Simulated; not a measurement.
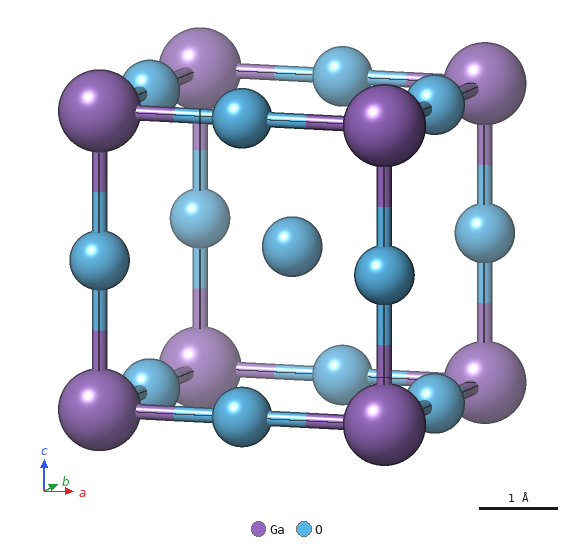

Ball-and-stick drawing of the structure, looking slightly off an axis. Lines trace the edges of the conventional unit cell. Cell: a = 3.90 Å, b = 3.90 Å, c = 3.90 Å, α = 90.00°, β = 90.00°, γ = 90.00°.

Provenance: a random cell made by a generator, so it need not be a real form of the compound. Earlier steps of the study, as a rule a relaxation of our own, may have changed the cell and positions, so they can lie some per cent off the listed ones. It was the input of a calculation with the program.

Question: State composition, symmetry and coordination.

Answer: Its composition is GaO4. The atoms follow space group Pm-3m (No. 221); the Bravais lattice is primitive cubic. It has 5 atoms to the cell (1 Ga, 4 O). About every Ga there are six O in an octahedral arrangement at about 2.0 Å. O takes two kinds of site: 1b with no bonds drawn; 3d with two Ga in a linear arrangement at about 2.0 Å. The bonds build a three-dimensional framework; some O atoms get no bond from the drawing's distance rule.

Level of theory and settings: DFT PBE, scalar-relativistic, plane waves, PAW, a cutoff energy of 420 eV, the zone sampled with 10×10×10 points, Gaussian smearing of 0.1 eV, collinear spins.

Question: Which atoms carry magnetic moments in this run, and how do they order?

Answer: The state reached is ferromagnetic. Sizes: O 0.9 to 1.9 μB; net moment 5.0 μB in the run's cell of 5 atoms.

Question: Does it come out as a metal, or with a gap?

Answer: No gap: in this calculation bands cross the Fermi level.

Question: Give the Bader charge of each element.

Answer: Ga +2.00 e; O -0.66 to -0.03 e.

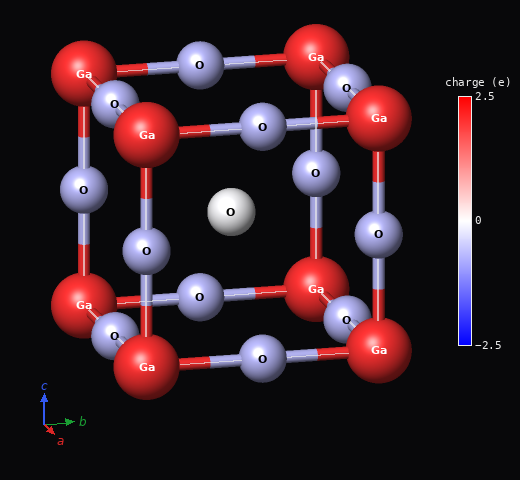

The atoms coloured by those charges. The run's cell of 5 atoms is drawn.

Question: Is the geometry at rest?

Answer: Yes. All forces vanish to within 0.01 eV/Å. The pressure is 0.0 GPa, close to zero.

Run time: the run behind this (5 atoms in its input, 2 SCF iterations) took 48 s of wall time on one thread of Arm Neoverse V2, with a peak memory of 0.41 GiB. The command was `dft run input.yaml --threads 1 --pin off --max-ram 2560MiB --backend cpu --events-out ev --progress --plain --runs-dir out`. The host was shared with other jobs. The program was a development build.
